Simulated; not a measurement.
# Geometry relaxation of TiC (part 2 of 2)

Continued. System: TiC (P-6m2, 2 atoms in the cell). Method: DFT, PBE, PAW with the program's default frozen-core files, scalar-relativistic, no spin polarisation; cutoff 420 eV, 17×17×15 k-mesh, Fermi–Dirac smearing of 0.05 eV. The structure was built on a prototype by a generator; it need not be a known phase. Its volume is 0.78 times that of the source entry. It belongs to a series of runs on one base structure; here: WC relaxed under pressure, PAW files.

Geometry of the input (Å; fractional positions):
```
2.6537  0.0000  0.0000
-1.3269  2.2982  0.0000
0.0000  0.0000  2.6006
Ti 0.0000  0.0000  0.0000
C  0.3333  0.6667  0.5000
```

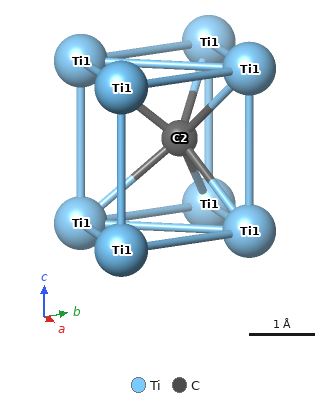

**Figure 1.** The geometry at step 3 of the log (ball-and-stick view of the cell of the calculation, seen slightly off an axis; atoms are numbered from 1 in the order of the input).

## What the program printed, continued
```
SCF iter   1: F=—  HF=-2749.597520 eV  |F-HF|=—  |Δ(HF+E_count)|=         —  Δρ=2.62e-5  dr2=1.33e-7  ethr=9.21e-10  ⟨swp⟩=1.0  Hψ=18563  notcnv=0
preconditioner: auto → none  [metal: Δε(μ)=0.024 eV  Ē_g=20.712 eV  σ=0.050 eV  W_gap=0.12  n_scr=8 (ndim 8)  ℏωp=34.3 eV  f_vac=0.000  D(μ)=0.23/eV (n_scr^D=0)]
SCF iter   2: F=—  HF=-2749.597503 eV  |F-HF|=—  |Δ(HF+E_count)|=   1.67e-5  Δρ=8.66e-6  dr2=1.50e-8  ethr=8.33e-10  ⟨swp⟩=2.1  Hψ=3719  notcnv=0
iter 3 did not close the SCF: its close was put off for the readings that it lacked (scf_convergence_deferred on its scf_iter line)
SCF iter   3: F=-2749.597503 eV  HF=-2749.597503 eV  |F-HF|=2.27e-12  |Δ(HF+E_count)|=   2.63e-9  Δρ=8.51e-7  dr2=6.60e-11  ethr=9.34e-11  ⟨swp⟩=2.0  Hψ=3688  notcnv=0
iter 4 did not close the SCF: its close was put off for the readings that it lacked (scf_convergence_deferred on its scf_iter line)
SCF iter   4: F=-2749.597503 eV  HF=-2749.597503 eV  |F-HF|=3.18e-12  |Δ(HF+E_count)|=  3.14e-11  Δρ=2.13e-7  dr2=2.06e-12  ethr=1.00e-12  ⟨swp⟩=2.0  Hψ=3799  notcnv=0
iter 5 did not close the SCF: its close was put off for the readings that it lacked (scf_convergence_deferred on its scf_iter line)
SCF iter   5: F=-2749.597503 eV  HF=-2749.597503 eV  |F-HF|=4.55e-13  |Δ(HF+E_count)|=  3.64e-12  Δρ=1.41e-8  dr2=1.84e-14  ethr=1.00e-12  ⟨swp⟩=1.0  Hψ=3168  notcnv=0
iter 6 did not close the SCF: its close was put off for the readings that it lacked (scf_convergence_deferred on its scf_iter line)
SCF iter   6: F=-2749.597503 eV  HF=-2749.597503 eV  |F-HF|=9.09e-13  |Δ(HF+E_count)|=  4.55e-13  Δρ=2.73e-9  dr2=1.19e-15  ethr=1.00e-12  ⟨swp⟩=1.0  Hψ=3168  notcnv=0
SCF iter   7: F=-2749.597503 eV  HF=-2749.597503 eV  |F-HF|=4.55e-13  |Δ(HF+E_count)|=  4.55e-13  Δρ=4.11e-10  dr2=1.14e-17  ethr=1.00e-12  ⟨swp⟩=2.0  Hψ=8633  notcnv=0
SCF 5 converged in 7 iterations: F = -2749.597503 eV  dr2 = 1.14e-17
relax step   5: F+E_penalty+E_count = -2749.59750326 eV  Δ(F+E_penalty+E_count) = +8.815e-4 eV  max|allowed force component| = 9.252e-17 eV/Å  Δτ_max = 0.0000 Å  P = +100.000 GPa  Ω = 16.370 Å³  energy of the carried Pulay correction = -1.150e-3 eV  (7 SCF iters, accepted)
Basis set: ecut = 420 eV, 327 PW (Γ), exchange–correlation on 40×40×36 points (8 copies of the dense FFT grid, shifted against one another)
Initial wavefunctions: pseudopotential atomic-orbital guess (no wavefunctions were taken with the density)
iter 1 solved again at ethr=1.28e-8 eV; its pass at ethr=3.10e-3 eV (dr2=2.05e-6 eV) is discarded
SCF iter   1: F=—  HF=-2749.599086 eV  |F-HF|=—  |Δ(HF+E_count)|=         —  Δρ=3.80e-4  dr2=1.76e-6  ethr=1.28e-8  ⟨swp⟩=2.9  Hψ=24441  notcnv=0
SCF iter   2: F=—  HF=-2749.599112 eV  |F-HF|=—  |Δ(HF+E_count)|=   2.51e-5  Δρ=1.89e-4  dr2=3.35e-7  ethr=1.10e-8  ⟨swp⟩=2.0  Hψ=3915  notcnv=0
SCF iter   3: F=—  HF=-2749.599122 eV  |F-HF|=—  |Δ(HF+E_count)|=   1.04e-5  Δρ=1.58e-5  dr2=2.86e-9  ethr=2.09e-9  ⟨swp⟩=2.0  Hψ=4213  notcnv=0
SCF iter   4: F=—  HF=-2749.599122 eV  |F-HF|=—  |Δ(HF+E_count)|=   6.74e-8  Δρ=9.16e-7  dr2=3.46e-11  ethr=1.79e-11  ⟨swp⟩=2.0  Hψ=4260  notcnv=0
iter 5 did not close the SCF: its close was put off for the readings that it lacked (scf_convergence_deferred on its scf_iter line)
SCF iter   5: F=-2749.599122 eV  HF=-2749.599122 eV  |F-HF|=1.82e-12  |Δ(HF+E_count)|=  5.32e-11  Δρ=1.75e-7  dr2=1.53e-12  ethr=1.00e-12  ⟨swp⟩=1.0  Hψ=3168  notcnv=0
SCF iter   6: F=-2749.599122 eV  HF=-2749.599122 eV  |F-HF|=0.00e0  |Δ(HF+E_count)|=  2.73e-12  Δρ=1.52e-8  dr2=1.60e-14  ethr=1.00e-12  ⟨swp⟩=3.5  Hψ=10997  notcnv=0
SCF 6 converged in 6 iterations: F = -2749.599122 eV  dr2 = 1.60e-14
relax step   6: F+E_penalty+E_count = -2749.59912202 eV  Δ(F+E_penalty+E_count) = -1.619e-3 eV  max|allowed force component| = 7.401e-17 eV/Å  Δτ_max = 0.0000 Å  P = +100.123 GPa  Ω = 16.370 Å³  stress off target by 1.95e-1 GPa  SCF on the basis re-selected at this cell (its energy is not comparable with the rows above)  (6 SCF iters)
basis re-selected at this cell: Δ(F+E_penalty+E_count) = -1.619e-3 eV, ΔP = +0.123 GPa vs the last step (what re-selecting the basis moved, of the pressure what is left beyond the Pulay correction that the steps carried, after the strain that the cell walked since its last selection, with what the two solves' SCF thresholds leave and, on support functions, any second-order correction that the steps lacked; it is no measure of the basis error at this ecutwfc). The dense FFT grid was sized anew with the basis: this SCF ran on 20×20×18 points, the steps before it on 18×18×18, so part of this shift can come from that change (see relax.cell in the input reference). This SCF's stress stands 1.95e-1 GPa from its target on what of the cell is left free (relax.cell.stress_tol is 5.00e-2 GPa) and its largest allowed force component is 7.40e-17 eV/Å (relax.f_tol is 5.00e-3 eV/Å): not within both, so this SCF does not close the relaxation
Crystal: 2 atoms, lattice volume = 16.374 Å³
iter 1 solved again at ethr=5.32e-9 eV; its pass at ethr=3.10e-3 eV (dr2=8.50e-7 eV) is discarded
SCF iter   1: F=—  HF=-2749.601911 eV  |F-HF|=—  |Δ(HF+E_count)|=         —  Δρ=8.15e-5  dr2=8.36e-7  ethr=5.32e-9  ⟨swp⟩=2.0  Hψ=20655  notcnv=0
preconditioner: auto → none  [metal: Δε(μ)=0.019 eV  Ē_g=20.711 eV  σ=0.050 eV  W_gap=0.09  n_scr=8 (ndim 8)  ℏωp=34.3 eV  f_vac=0.000  D(μ)=0.23/eV (n_scr^D=0)]
iter 2 did not close the SCF: its close was put off for the readings that it lacked (scf_convergence_deferred on its scf_iter line)
SCF iter   2: F=-2749.601905 eV  HF=-2749.601905 eV  |F-HF|=2.35e-8  |Δ(HF+E_count)|=   6.13e-6  Δρ=2.54e-5  dr2=6.08e-8  ethr=5.23e-9  ⟨swp⟩=2.4  Hψ=4542  notcnv=0
iter 3 did not close the SCF: its close was put off for the readings that it lacked (scf_convergence_deferred on its scf_iter line)
SCF iter   3: F=-2749.601905 eV  HF=-2749.601905 eV  |F-HF|=6.66e-10  |Δ(HF+E_count)|=   1.26e-8  Δρ=4.50e-6  dr2=1.13e-9  ethr=3.80e-10  ⟨swp⟩=2.0  Hψ=4227  notcnv=0
iter 4 did not close the SCF: its close was put off for the readings that it lacked (scf_convergence_deferred on its scf_iter line)
SCF iter   4: F=-2749.601905 eV  HF=-2749.601905 eV  |F-HF|=8.64e-12  |Δ(HF+E_count)|=  7.41e-10  Δρ=3.59e-7  dr2=8.72e-12  ethr=7.07e-12  ⟨swp⟩=2.2  Hψ=4736  notcnv=0
iter 5 did not close the SCF: its close was put off for the readings that it lacked (scf_convergence_deferred on its scf_iter line)
SCF iter   5: F=-2749.601905 eV  HF=-2749.601905 eV  |F-HF|=9.09e-13  |Δ(HF+E_count)|=  8.64e-12  Δρ=2.76e-8  dr2=5.49e-14  ethr=1.00e-12  ⟨swp⟩=1.0  Hψ=3169  notcnv=0
SCF iter   6: F=-2749.601905 eV  HF=-2749.601905 eV  |F-HF|=0.00e0  |Δ(HF+E_count)|=  4.55e-13  Δρ=4.71e-9  dr2=1.87e-15  ethr=1.00e-12  ⟨swp⟩=3.0  Hψ=10414  notcnv=0
SCF 7 converged in 6 iterations: F = -2749.601905 eV  dr2 = 1.87e-15
relax step   7: F+E_penalty+E_count = -2749.60190490 eV  Δ(F+E_penalty+E_count) = -2.783e-3 eV  max|allowed force component| = 1.480e-16 eV/Å  Δτ_max = 0.0000 Å  P = +100.002 GPa  Ω = 16.374 Å³  energy of the carried Pulay correction = -9.835e-6 eV  (6 SCF iters, accepted)
iter 1 solved again at ethr=4.75e-9 eV; its pass at ethr=3.10e-3 eV (dr2=7.61e-7 eV) is discarded
SCF iter   1: F=—  HF=-2749.601928 eV  |F-HF|=—  |Δ(HF+E_count)|=         —  Δρ=2.75e-6  dr2=1.96e-10  ethr=4.75e-9  ⟨swp⟩=2.9  Hψ=24616  notcnv=0
preconditioner: auto → none  [metal: Δε(μ)=0.019 eV  Ē_g=20.711 eV  σ=0.050 eV  W_gap=0.10  n_scr=8 (ndim 8)  ℏωp=34.3 eV  f_vac=0.000  D(μ)=0.23/eV (n_scr^D=0)]
SCF iter   2: F=—  HF=-2749.601922 eV  |F-HF|=—  |Δ(HF+E_count)|=   5.82e-6  Δρ=1.42e-6  dr2=4.09e-11  ethr=1.23e-12  ⟨swp⟩=2.5  Hψ=5461  notcnv=0
iter 3 did not close the SCF: its close was put off for the readings that it lacked (scf_convergence_deferred on its scf_iter line)
SCF iter   3: F=-2749.601922 eV  HF=-2749.601922 eV  |F-HF|=5.46e-12  |Δ(HF+E_count)|=  1.28e-10  Δρ=2.84e-7  dr2=1.78e-12  ethr=1.00e-12  ⟨swp⟩=1.0  Hψ=3168  notcnv=0
iter 4 did not close the SCF: its close was put off for the readings that it lacked (scf_convergence_deferred on its scf_iter line)
SCF iter   4: F=-2749.601922 eV  HF=-2749.601922 eV  |F-HF|=0.00e0  |Δ(HF+E_count)|=  5.46e-12  Δρ=4.14e-8  dr2=6.14e-14  ethr=1.00e-12  ⟨swp⟩=1.0  Hψ=3168  notcnv=0
iter 5 did not close the SCF: its close was put off for the readings that it lacked (scf_convergence_deferred on its scf_iter line)
SCF iter   5: F=-2749.601922 eV  HF=-2749.601922 eV  |F-HF|=4.55e-13  |Δ(HF+E_count)|=  4.55e-13  Δρ=1.39e-8  dr2=9.95e-15  ethr=1.00e-12  ⟨swp⟩=1.0  Hψ=3168  notcnv=0
iter 6 did not close the SCF: its close was put off for the readings that it lacked (scf_convergence_deferred on its scf_iter line)
SCF iter   6: F=-2749.601922 eV  HF=-2749.601922 eV  |F-HF|=1.36e-12  |Δ(HF+E_count)|=    0.00e0  Δρ=3.55e-9  dr2=2.12e-15  ethr=1.00e-12  ⟨swp⟩=1.0  Hψ=3168  notcnv=0
SCF iter   7: F=-2749.601922 eV  HF=-2749.601922 eV  |F-HF|=0.00e0  |Δ(HF+E_count)|=  4.55e-13  Δρ=1.24e-9  dr2=7.56e-17  ethr=1.00e-12  ⟨swp⟩=2.0  Hψ=8032  notcnv=0
SCF 8 converged in 7 iterations: F = -2749.601922 eV  dr2 = 7.56e-17
relax step   8: F+E_penalty+E_count = -2749.60192185 eV  Δ(F+E_penalty+E_count) = -1.696e-5 eV  max|allowed force component| = 9.252e-17 eV/Å  Δτ_max = 0.0000 Å  P = +100.002 GPa  Ω = 16.374 Å³  stress off target by 3.80e-3 GPa  SCF on the basis re-selected at this cell (its energy is not comparable with the rows above)  (7 SCF iters)
basis re-selected at this cell: Δ(F+E_penalty+E_count) = -1.696e-5 eV, ΔP = +0.000 GPa vs the last step (what re-selecting the basis moved, of the pressure what is left beyond the Pulay correction that the steps carried, after the strain that the cell walked since its last selection, with what the two solves' SCF thresholds leave and, on support functions, any second-order correction that the steps lacked; it is no measure of the basis error at this ecutwfc). This SCF's stress stands 3.80e-3 GPa from its target on what of the cell is left free (relax.cell.stress_tol is 5.00e-2 GPa) and its largest allowed force component is 9.25e-17 eV/Å (relax.f_tol is 5.00e-3 eV/Å): within both
SCF converged after 7 iterations
Free energy (F): -2749.601922 eV
Harris-Foulkes:  -2749.601922 eV  (|F-HF|=0.00e0)
Internal energy: -2749.599902 eV  (E = F + TS)
E sigma→0 (E₀):  -2749.600912 eV
Entropy (-TS):   -0.002020 eV (-1.010 meV/atom)
Fermi energy:    18.515175 eV
--- Per-component energies (eV) ---
  E_band       = -41.673383
  E_kinetic    = 380.491418
  E_local      = -666.094035  (includes V_loc(G=0)·N_el)
  E_nonlocal   = 35.336225
  E_hartree    = 289.065413
  E_xc         = -151.744964
  E_vxc        = -189.903952  (∫ρ·V_xc dr)
  E_paw        = -1148.213329  (= ΣΔE_a)
  E_vpaw       = -179.633962  (= ΣTr[D̂ρ^β])
  E_aug_tail   = 0.000097  (compensation charges beyond the density's cutoff)
  E_ewald      = -1488.440727
  E_smearing   = -0.002020  (= −TS)
  E_closure    = 0.000000  (closes the sum)
  Σ components = -2749.601922   (vs F -2749.601922, Δ=0.00e0)
--- Forces (eV/Å), atoms counted from 1 ---
  atom   1  Ti    -0.00000000     0.00000000    -0.00000000
  atom   2  C     -0.00000000     0.00000000    -0.00000000
  max |Σ_I F_I| component: 3.15e-16 eV/Å
--- Stress (GPa, compression-positive) ---
      100.003798       0.000000       0.000000
        0.000000     100.003798      -0.000000
        0.000000      -0.000000      99.998221
  P = ⅓ Tr σ = 100.0019 GPa (1000.019 kbar)
--- Band table (eV; the first three rows and the last of 264) ---
  k-point 0: bands = ["-37.1494", "-13.0335", "-13.0335", "-12.6807", "5.4929", "16.8346", "16.8346", "17.0214", "21.0778", "23.2159", "23.2159", "26.2203"]
  k-point 1: bands = ["-37.1406", "-13.0274", "-13.0274", "-12.7480", "5.6117", "16.8919", "16.8919", "16.9292", "21.0989", "22.9411", "22.9411", "26.3292"]
  k-point 2: bands = ["-37.1156", "-13.0102", "-13.0102", "-12.9353", "5.9564", "16.5960", "17.0582", "17.0582", "21.2555", "22.3051", "22.3051", "26.4663"]
  k-point 263: bands = ["-36.7235", "-13.7236", "-13.7142", "-13.5343", "9.2231", "12.6214", "14.4767", "18.6034", "19.9652", "24.3077", "26.1437", "26.3709"]
--- Relaxed structure (6 steps of the walk, 6 accepted, 2 SCFs on fresh bases) ---
  F+E_penalty+E_count = -2749.60192185 eV   max|allowed force component| = 9.252e-17 eV/Å   (the final SCF, on the basis selected at the relaxed cell)
  cell:  # Å, volume = 16.3742 Å³
    - [2.7248153309790775, -2.964110447748565e-11, 2.953463575263828e-19]
    - [-1.3624076654638688, 2.3597592972640054, -1.4767317876040709e-19]
    - [2.8943943037702454e-19, 2.4586391617473533e-33, 2.5465755619592207]
  atoms:
    - { symbol: Ti, position: [3.0814879110195774e-33, -3.700743415524894e-17, -2.283405453281706e-34] }
    - { symbol: C, position: [0.33333333333333326, 0.6666666666666665, 0.5] }
```

## File rho_z.tsv
```
# z_ang	rho[e/angstrom^3]
# format = dft-planar-average/11
# lattice	2.724815331	-0.000000000	0.000000000
# lattice	-1.362407665	2.359759297	-0.000000000
# lattice	0.000000000	0.000000000	2.546575562
# sites	2
# site	22	0.000000000	-0.000000000	-0.000000000
# site	6	0.000000000	1.573172865	1.273287781
0.000000	1.745913e0
0.141476	1.662438e0
0.282953	1.424607e0
0.424429	1.097813e0
0.565906	8.054488e-1
0.707382	6.456215e-1
0.848859	6.168764e-1
0.990335	6.469810e-1
1.131811	6.772599e-1
1.273288	6.885908e-1
1.414764	6.772599e-1
1.556241	6.469810e-1
1.697717	6.168764e-1
1.839193	6.456215e-1
1.980670	8.054488e-1
2.122146	1.097813e0
2.263623	1.424607e0
2.405099	1.662438e0
```

## File v_z.tsv
```
# z_ang	v_es[eV]	v_tot[eV]
# format = dft-planar-average/11
# xc	pbe
# density_cutoff_ev	1680
# datasets	Ti=:simpson_from_first_knot:soft	C=:simpson_from_first_knot:soft
# lattice	2.724815331	-0.000000000	0.000000000
# lattice	-1.362407665	2.359759297	-0.000000000
# lattice	0.000000000	0.000000000	2.546575562
# sites	2
# site	22	0.000000000	-0.000000000	-0.000000000
# site	6	0.000000000	1.573172865	1.273287781
0.000000	3.519333e0	-1.031063e1
0.141476	3.923818e0	-9.862876e0
0.282953	5.093862e0	-8.576783e0
0.424429	6.843369e0	-6.637293e0
0.565906	8.839866e0	-4.392084e0
0.707382	1.026108e1	-2.763500e0
0.848859	1.047587e1	-2.505697e0
0.990335	9.626645e0	-3.537995e0
1.131811	8.379622e0	-5.018891e0
1.273288	7.810614e0	-5.671543e0
1.414764	8.379622e0	-5.018891e0
1.556241	9.626645e0	-3.537995e0
1.697717	1.047587e1	-2.505697e0
1.839193	1.026108e1	-2.763500e0
1.980670	8.839866e0	-4.392084e0
2.122146	6.843369e0	-6.637293e0
2.263623	5.093862e0	-8.576783e0
2.405099	3.923818e0	-9.862876e0
```

## Trajectory as extended XYZ (Å, eV, eV/Å), 8 frames, from step=1 to step=8
```
2
Lattice="2.6537 0.0000 0.0000 -1.3269 2.2982 0.0000 0.0000 0.0000 2.6006" Properties=species:S:1:pos:R:3:forces:R:3 step=1 energy=-2749.22447 pressure_GPa=115.20
Ti    0.0000    0.0000    0.0000    0.0000   0.0000   0.0000
C     0.0000    1.5321    1.3003    0.0000   0.0000   0.0000
2
Lattice="2.7133 0.0000 0.0000 -1.3566 2.3498 0.0000 0.0000 0.0000 2.5618" Properties=species:S:1:pos:R:3:forces:R:3 step=2 energy=-2749.57291 pressure_GPa=100.63
Ti    0.0000    0.0000    0.0000    0.0000   0.0000   0.0000
C     0.0000    1.5665    1.2809    0.0000   0.0000   0.0000
2
Lattice="2.7242 0.0000 0.0000 -1.3621 2.3592 0.0000 0.0000 0.0000 2.5481" Properties=species:S:1:pos:R:3:forces:R:3 step=3 energy=-2749.60163 pressure_GPa=99.75
Ti    0.0000    0.0000    0.0000    0.0000   0.0000   0.0000
C     0.0000    1.5728    1.2741    0.0000   0.0000   0.0000
2
Lattice="2.7242 0.0000 0.0000 -1.3621 2.3592 0.0000 0.0000 0.0000 2.5472" Properties=species:S:1:pos:R:3:forces:R:3 step=4 energy=-2749.59838 pressure_GPa=99.95
Ti    0.0000    0.0000    0.0000    0.0000   0.0000   0.0000
C     0.0000    1.5728    1.2736    0.0000   0.0000   0.0000
2
Lattice="2.7241 0.0000 0.0000 -1.3621 2.3592 0.0000 0.0000 0.0000 2.5471" Properties=species:S:1:pos:R:3:forces:R:3 step=5 energy=-2749.59750 pressure_GPa=100.00
Ti    0.0000    0.0000    0.0000    0.0000   0.0000   0.0000
C     0.0000    1.5728    1.2736    0.0000   0.0000   0.0000
2
Lattice="2.7241 0.0000 0.0000 -1.3621 2.3592 0.0000 0.0000 0.0000 2.5471" Properties=species:S:1:pos:R:3:forces:R:3 step=6 energy=-2749.59912 pressure_GPa=100.12
Ti    0.0000    0.0000    0.0000    0.0000   0.0000   0.0000
C     0.0000    1.5728    1.2736    0.0000   0.0000   0.0000
2
Lattice="2.7248 0.0000 0.0000 -1.3624 2.3598 0.0000 0.0000 0.0000 2.5466" Properties=species:S:1:pos:R:3:forces:R:3 step=7 energy=-2749.60190 pressure_GPa=100.00
Ti    0.0000    0.0000    0.0000    0.0000   0.0000   0.0000
C     0.0000    1.5732    1.2733    0.0000   0.0000   0.0000
2
Lattice="2.7248 0.0000 0.0000 -1.3624 2.3598 0.0000 0.0000 0.0000 2.5466" Properties=species:S:1:pos:R:3:forces:R:3 step=8 energy=-2749.60192 pressure_GPa=100.00
Ti    0.0000    0.0000    0.0000    0.0000   0.0000   0.0000
C     0.0000    1.5732    1.2733    0.0000   0.0000   0.0000
```

## Results in brief

- outcome: converged
- space group (tolerance 0.01 Å): P-6m2 (187)
- electrons treated: 16
- free energy: −2749.6019 eV
- Fermi energy: 18.515 eV
- pressure: 100.00 GPa
- final volume: 16.37 Å³
- largest force (length of the vector) at the end: under 0.001 eV/Å
- final cell: a = 2.725 Å, b = 2.725 Å, c = 2.547 Å, α = 90.00°, β = 90.00°, γ = 120.00°
- hardware: 1 thread of Arm Neoverse V1, 24 GiB of memory available, shared host
- wall time: 55 s
- peak memory: 0.37 GiB

## Notes

The cell was relaxed to the target pressure of the input; what is minimised is then the enthalpy E + pV.
